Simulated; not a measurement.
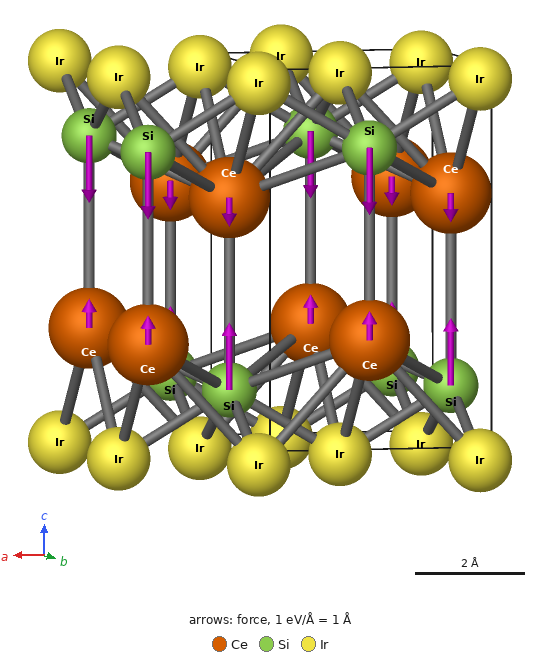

Starting geometry of a crystal of CeSiIr (a generated structure, set up in P4/nmm) with the computed forces as purple arrows. The picture is a ball-and-stick view of the cell of the calculation, repeated 2 × 2 × 1 with one cell outlined, seen from a free direction.

The start is a swapped structure.

All numbers below come from an electronic-structure code, DFT, PAW plane waves, r2SCAN. (plane-wave cutoff 500 eV; k-point mesh 6 × 6 × 4; occupations fermi dirac; smearing width 0.1 eV; no spin polarisation; atoms relaxed in a fixed cell; force threshold 0.03 eV/Å; at most 60 steps)

What follows when this structure is relaxed?

Answer. It isn't relaxed: the largest force vector, on Si atoms, is 1.25 eV/Å. The atoms end up moving mostly along the starting forces (cosine between the two patterns 1.00). After 3 accepted moves (4 points after the start) the energy has fallen by 25.2 meV per atom. Largest force component: 1.2 eV/Å at the start, 0.0058 eV/Å at the end. 1 step only repeated the SCF at the same geometry. The largest moves, 0.10 Å, are those of Si atoms. Largest moves by element: Si 0.10 Å, Ce 0.04 Å. Ir stays in place. The cell stays as it was. Among the contacts that change: Ce–Si 3.556 → 3.410 Å, Ce–Si 3.499 → 3.644 Å, Ir–Si 2.447 → 2.501 Å, Ce–Ir 3.097 → 3.128 Å. The space group stays P4/nmm (No. 129). The run took 4 min on 2 threads of Arm Neoverse N1, with other jobs on the host, peak memory 0.83 GiB.

Limits of the set-up: 4f states are treated without a Hubbard U.
